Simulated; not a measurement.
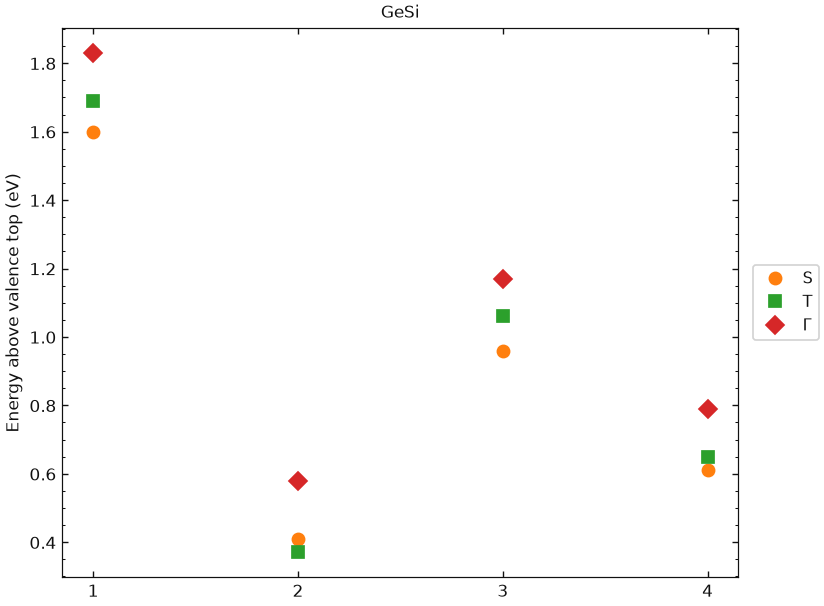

Lowest conduction level at each named k point, counted from the valence-band top at Γ, by several methods on one cell of GeSi (ordered alloy on diamond lattice), space group Pmma (No. 51), 4 atoms in the cell, relaxed with r2SCAN; a = 3.93 Å, b = 3.93 Å, c = 5.54 Å, α = 90.00°, β = 90.00°, γ = 90.00°. All runs are without spin-orbit coupling and carry no moments. In reduced coordinates of the cell that was run, S is (0.5, 0.5, 0) and T is (0, 0.5, 0.5).

Q: Which column is which method? They are HSE06, PBE0, PBE and r2SCAN.

A: 1 is PBE0; 2 is PBE; 3 is HSE06; 4 is r2SCAN.

| method | program | S (eV) | T (eV) | Γ (eV) |
| --- | --- | --- | --- | --- |
| PBE | unnamed code | 0.41 | 0.37 | 0.58 |
| r2SCAN | unnamed code | 0.61 | 0.65 | 0.79 |
| HSE06 | unnamed code | 0.96 | 1.06 | 1.17 |
| PBE0 | unnamed code | 1.60 | 1.69 | 1.83 |

Q: Does HSE06 shift these levels rigidly from PBE?

A: The shifts are +0.55 eV at S, +0.69 eV at T and +0.59 eV at Γ, and at points that aren't plotted +0.61 eV (Z), +0.72 eV (Y), +0.72 eV (X), +0.68 eV (U) and +0.78 eV (R): over the named points that both runs hold, a spread of 0.23 eV on a mean of 0.67 eV, so one shift describes them only roughly.

Settings. PBE: built-in PAW set, 6×6×6 k mesh, 420 eV cutoff, Fermi-Dirac smearing of 0.02 eV. r2SCAN: built-in PAW set, 6×6×6 k mesh, 500 eV cutoff, fixed occupations. HSE06: built-in PAW set, 4×4×4 k mesh, 420 eV cutoff, fixed occupations. PBE0: built-in PAW set, 4×4×4 k mesh, 420 eV cutoff, fixed occupations.

Spin-orbit coupling is left out, which matters for Ge. The cell was built by a generator and needn't be a form met in nature. r2SCAN, HSE06 and PBE0: the PAW data sets were made with another functional. LDA, GGA and most meta-GGA functionals understate gaps. HSE06 and PBE0: the k mesh is thin for exact exchange. In reduced coordinates of the cell that was run, Z is (0, 0, 0.5), Y is (0, 0.5, 0), X is (0.5, 0, 0), U is (0.5, 0, 0.5) and R is (0.5, 0.5, 0.5).

Wall-clock times with 4 atoms in the input: PBE band structure, 13 s; r2SCAN single point, 23 s; HSE06 single point, 2.7 min; PBE0 single point, 2.7 min. They ran on 2 threads of Arm Neoverse N1. Launch command: `dft run input.yaml --threads 2 --pin off --max-ram 2211MiB --backend cpu --events-out ev --progress --plain --runs-dir out`. This isn't a like-for-like benchmark. The hosts were shared with other jobs. The program was a development build.
